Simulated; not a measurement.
# Geometry relaxation of SnO2 (part 2 of 2)

Continued. System: SnO2 (P4₂/mnm, 6 atoms in the cell). Method: DFT PBE, scalar-relativistic, plane waves, PAW, no spin polarisation; cutoff 420 eV, 6×6×10 k-mesh, Gaussian smearing of 0.05 eV. It belongs to a series of runs on one base structure; here: volume × 1.040.

### Output, continued
```
--- Forces (eV/Å), atoms counted from 1 ---
  atom   1  Sn     0.00000000     0.00000000     0.00000000
  atom   2  Sn     0.00000000     0.00000000     0.00000000
  atom   3  O      0.00037957     0.00037957     0.00000000
  atom   4  O      0.00037957    -0.00037957     0.00000000
  atom   5  O     -0.00037957     0.00037957     0.00000000
  atom   6  O     -0.00037957    -0.00037957     0.00000000
  max |Σ_I F_I| component: 0.00e0 eV/Å
--- Stress (GPa, compression-positive) ---
       -5.837675      -0.000000       0.000000
       -0.000000      -5.837675       0.000000
        0.000000       0.000000      -5.923379
  P = ⅓ Tr σ = -5.8662 GPa (-58.662 kbar)
--- Band table (eV; the first three rows and the last of 60) ---
  k-point 0: bands = ["-12.8167", "-12.2624", "-12.0774", "-12.0516", "-12.0516", "-11.9793", "-11.9719", "-11.9154", "-11.8820", "-11.8820", "-10.2569", "-8.6556", "-8.6556", "-7.3727", "0.3742", "4.4030", "4.4030", "4.5690", "5.4326", "6.1080", "6.2284", "6.9422", "6.9422", "7.4651", "7.4651", "8.1785", "8.5215", "13.5725", "14.1248", "14.1248", "18.1556", "18.2391"]
  k-point 1: bands = ["-12.7769", "-12.2217", "-12.1211", "-12.1211", "-12.0637", "-11.9836", "-11.9691", "-11.9154", "-11.8919", "-11.8919", "-10.2055", "-8.5336", "-8.5336", "-7.4293", "0.3763", "4.4659", "4.4876", "4.4876", "5.4899", "5.4946", "6.0217", "6.5890", "6.5890", "7.4892", "7.4892", "8.1097", "9.2653", "13.7469", "14.5254", "14.5254", "17.3666", "18.9757"]
  k-point 2: bands = ["-12.6683", "-12.2895", "-12.2895", "-12.1267", "-12.0250", "-11.9924", "-11.9615", "-11.9159", "-11.9138", "-11.9138", "-10.0428", "-8.2276", "-8.2276", "-7.6052", "0.3970", "4.2487", "4.2638", "4.7144", "4.7144", "5.6756", "5.7622", "5.8535", "5.8535", "7.4516", "7.4516", "7.9080", "10.5166", "14.0708", "15.4936", "15.4936", "16.7109", "19.0103"]
  k-point 59: bands = ["-12.6620", "-12.6620", "-12.2431", "-12.2431", "-11.9666", "-11.9666", "-11.9259", "-11.9259", "-11.8746", "-11.8746", "-8.7136", "-8.7136", "-7.5301", "-7.5301", "0.6247", "0.6247", "3.5749", "3.5749", "5.6858", "5.6858", "5.7349", "5.7349", "7.2826", "7.2826", "7.4329", "7.4329", "12.2307", "12.2307", "16.5408", "16.5408", "18.4275", "18.4275"]
--- Relaxed structure (4 steps of the walk, 4 accepted, 1 SCFs on fresh bases) ---
  F+E_penalty+E_count = -14317.91177562 eV   max|allowed force component| = 3.796e-4 eV/Å   (the final SCF, on the basis selected at the relaxed cell)
  cell:  # Å, volume = 78.4841 Å³
    - [4.908614131773692, 1.101906619389637e-34, 0.0]
    - [1.101906619389637e-34, 4.908614131773692, 0.0]
    - [0.0, 0.0, 3.257345991315264]
  atoms:
    - { symbol: Sn, position: [-3.872755926269253e-20, 2.950671181919425e-20, 0.0] }
    - { symbol: Sn, position: [0.5, 0.5, 0.49999999999999994] }
    - { symbol: O, position: [0.30764622488489, 0.30764622488489, 0.0] }
    - { symbol: O, position: [0.80764622488489, 0.19235377511510993, 0.49999999999999994] }
    - { symbol: O, position: [0.19235377511510993, 0.80764622488489, 0.49999999999999994] }
    - { symbol: O, position: [0.69235377511511, 0.69235377511511, 0.0] }
```

### Trajectory as extended XYZ (Å, eV, eV/Å), 5 frames, from step=1 to step=5
```
6
Lattice="4.8992 0.0000 0.0000 0.0000 4.8992 0.0000 0.0000 0.0000 3.2698" Properties=species:S:1:pos:R:3:forces:R:3 step=1 energy=-14317.91007 pressure_GPa=-6.20
Sn    0.0000    0.0000    0.0000    0.0000   0.0000   0.0000
Sn    2.4496    2.4496    1.6349    0.0000   0.0000   0.0000
O     1.5044    1.5044    0.0000    0.0503   0.0503   0.0000
O     3.9540    0.9452    1.6349    0.0503  -0.0503   0.0000
O     0.9452    3.9540    1.6349   -0.0503   0.0503   0.0000
O     3.3949    3.3949    0.0000   -0.0503  -0.0503   0.0000
6
Lattice="4.9056 0.0000 0.0000 0.0000 4.9056 0.0000 0.0000 0.0000 3.2614" Properties=species:S:1:pos:R:3:forces:R:3 step=2 energy=-14317.91110 pressure_GPa=-6.05
Sn    0.0000    0.0000    0.0000    0.0000   0.0000   0.0000
Sn    2.4528    2.4528    1.6307    0.0000   0.0000   0.0000
O     1.5067    1.5067    0.0000    0.0439   0.0439   0.0000
O     3.9595    0.9461    1.6307    0.0439  -0.0439   0.0000
O     0.9461    3.9595    1.6307   -0.0439   0.0439   0.0000
O     3.3989    3.3989    0.0000   -0.0439  -0.0439   0.0000
6
Lattice="4.9082 0.0000 0.0000 0.0000 4.9082 0.0000 0.0000 0.0000 3.2579" Properties=species:S:1:pos:R:3:forces:R:3 step=3 energy=-14317.91158 pressure_GPa=-5.83
Sn    0.0000    0.0000    0.0000    0.0000   0.0000   0.0000
Sn    2.4541    2.4541    1.6289    0.0000   0.0000   0.0000
O     1.5110    1.5110    0.0000   -0.0176  -0.0176   0.0000
O     3.9651    0.9431    1.6289   -0.0176   0.0176   0.0000
O     0.9431    3.9651    1.6289    0.0176  -0.0176   0.0000
O     3.3972    3.3972    0.0000    0.0176   0.0176   0.0000
6
Lattice="4.9086 0.0000 0.0000 0.0000 4.9086 0.0000 0.0000 0.0000 3.2573" Properties=species:S:1:pos:R:3:forces:R:3 step=4 energy=-14317.91165 pressure_GPa=-5.87
Sn    0.0000    0.0000    0.0000    0.0000   0.0000   0.0000
Sn    2.4543    2.4543    1.6287    0.0000   0.0000   0.0000
O     1.5101    1.5101    0.0000    0.0002   0.0002   0.0000
O     3.9644    0.9442    1.6287    0.0002  -0.0002   0.0000
O     0.9442    3.9644    1.6287   -0.0002   0.0002   0.0000
O     3.3985    3.3985    0.0000   -0.0002  -0.0002   0.0000
6
Lattice="4.9086 0.0000 0.0000 0.0000 4.9086 0.0000 0.0000 0.0000 3.2573" Properties=species:S:1:pos:R:3:forces:R:3 step=5 energy=-14317.91178 pressure_GPa=-5.87
Sn    0.0000    0.0000    0.0000    0.0000   0.0000   0.0000
Sn    2.4543    2.4543    1.6287    0.0000   0.0000   0.0000
O     1.5101    1.5101    0.0000    0.0004   0.0004   0.0000
O     3.9644    0.9442    1.6287    0.0004  -0.0004   0.0000
O     0.9442    3.9644    1.6287   -0.0004   0.0004   0.0000
O     3.3985    3.3985    0.0000   -0.0004  -0.0004   0.0000
```

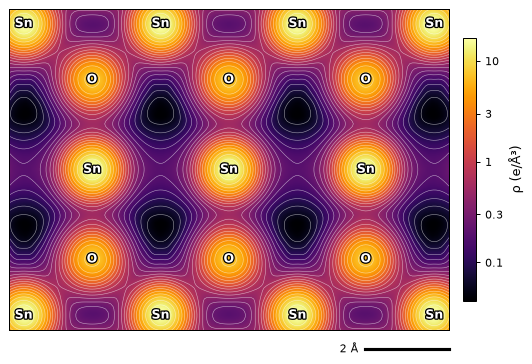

Figure 1. Valence electron density on the (110) plane of the conventional cell. The section cuts through Sn and O sites. Sn–O (2.11 Å): ρ is about 0.61 e/Å³ halfway. Away from the nuclei the density in this plane falls to 0.04 e/Å³ at its lowest. The fields are those of the smooth PAW valence density.

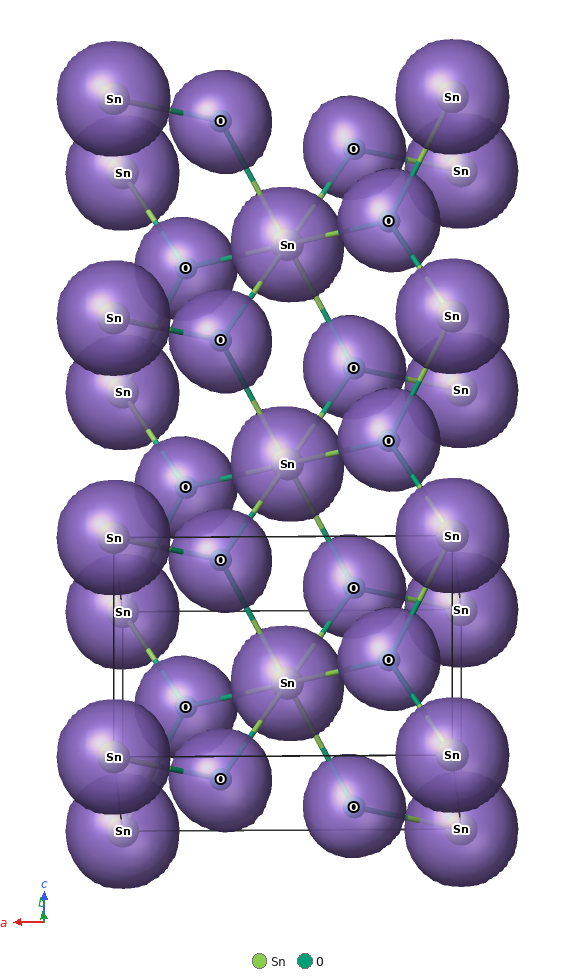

Figure 2. Isosurface of the valence pseudo-density at 1 e/Å³ (purple), seen at an oblique angle. Sticks mark near contacts. The outline is the cell set on symmetry axes. At this value the density breaks into separate islands; it holds about 70 % of the electrons treated as valence (semicore included). It is pinched off along the Sn–O (2.11 Å) contacts. On the grid the lowest density along these lines, outside the cores, is 0.61 e/Å³ (Sn–O, 2.11 Å).

This output came from the following input.

### Input
```yaml
crystal:
  lattice:
    - [4.8992341319, 0.0, 0.0]
    - [0.0, 4.8992341319, 0.0]
    - [0.0, 0.0, 3.2698308627]
  atoms:
    - { symbol: Sn, position: [0.0, 0.0, 0.0] }
    - { symbol: Sn, position: [0.5, 0.5, 0.5] }
    - { symbol: O, position: [0.3070642275, 0.3070642275, 0.0] }
    - { symbol: O, position: [0.8070642275, 0.1929357725, 0.5] }
    - { symbol: O, position: [0.1929357725, 0.8070642275, 0.5] }
    - { symbol: O, position: [0.6929357725, 0.6929357725, 0.0] }
basis:
  ecutwfc: 420
  ecutrho_ratio: 4
kpoints:
  mp_grid: { grid: [6, 6, 10] }
hamiltonian:
  xc: pbe
scf:
  occupations: { method: gaussian, width: 0.05 }
output:
  forces: true
  stress: true
  eigenvalues: true
  write_density: true
  write_potential: true
  elf: true
  volumetric_format: npy
relax:
  f_tol: 0.01
  max_steps: 40
  cell: { stress_tol: 0.1, fix: [volume] }
```

Launched with:
```bash
dft run input.yaml --threads 4 --pin off --max-ram 7168MiB --backend cpu --events-out ev --progress --plain --runs-dir out
```

### Summary

| quantity | value |
| --- | --- |
| outcome | converged |
| space group (tolerance 0.01 Å) | P4₂/mnm (136) |
| electrons treated | 52 |
| free energy | −14317.9118 eV |
| Fermi energy | 8.350 eV |
| gap on the k-point mesh | 0.34 eV |
| pressure | −5.87 GPa |
| final volume | 78.48 Å³ |
| largest force (length of the vector) at the end | 0.001 eV/Å |
| final cell | a = 4.909 Å, b = 4.909 Å, c = 3.257 Å, α = 90.00°, β = 90.00°, γ = 90.00° |
| hardware | 4 threads of Arm Neoverse V2, 24 GiB of memory available, shared host |
| wall time | 11 s (CPU time 42 s) |
| peak memory | 0.46 GiB |

### Notes

The cell is under a tension of 5.9 GPa at this level, so it is not at its volume of zero pressure.
